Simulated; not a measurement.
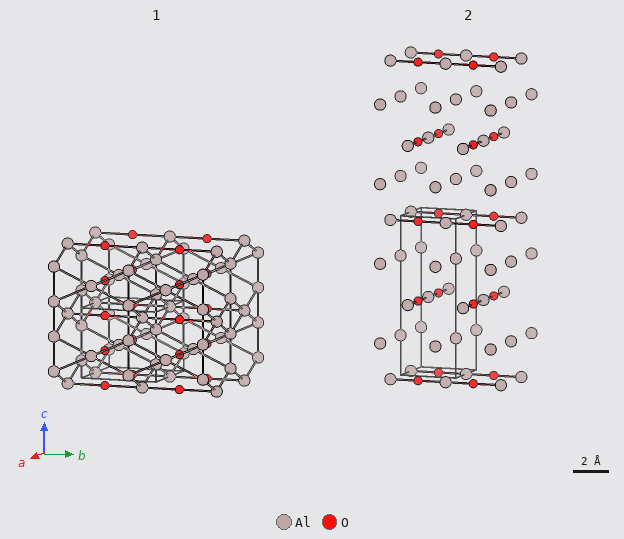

Two geometries of crystalline Al2O (a generated structure, set up in P4_2/mmc) (coarse preliminary run), drawn at one scale. One is the start of a relaxation, the other its converged end. Style: ball-and-stick. Shown: the cell of the calculation, repeated 2 × 2 × 2 with one cell outlined, slightly off an axis.

Method: DFT PBE, scalar-relativistic, plane waves, PAW. (plane-wave cutoff 420 eV; k-point mesh 4 × 4 × 4; occupations gaussian; smearing width 0.1 eV; no spin polarisation; cell and atoms relaxed; force threshold 0.04 eV/Å; at most 70 steps)

> Which of the two is the end point?

Structure 2 is the relaxed one. The atoms keep their places relative to the cell (all moves are under 0.005 Å). Cell: a = b 4.602 → 3.412 Å (−25.9 %), c 4.096 → 9.326 Å (+127.7 %). Volume +25.2 %. Among the contacts that change: Al–Al 2.048 → 4.663 Å, Al–O 2.301 → 1.706 Å, Al–Al 2.519 → 2.889 Å. Near contacts open: Al–Al (2.05 → 4.66 Å). The space group stays P4_2/mmc (No. 131). The energy falls by 1318 meV per atom in 29 accepted moves (33 points after the start). All forces vanish by symmetry, so only the cell relaxes. The pressure goes from 15.93 to 0.04 GPa. The SCF was repeated 4 times at an unchanged geometry on a basis and grid sized afresh for the cell, which shifted the energy by 172 meV per atom at most. Cost: 67 s on 1 thread of Arm Neoverse V1 (shared host), peak memory 0.34 GiB.

Limits of the set-up: the k-point mesh may be coarse for a cell with partly filled bands.
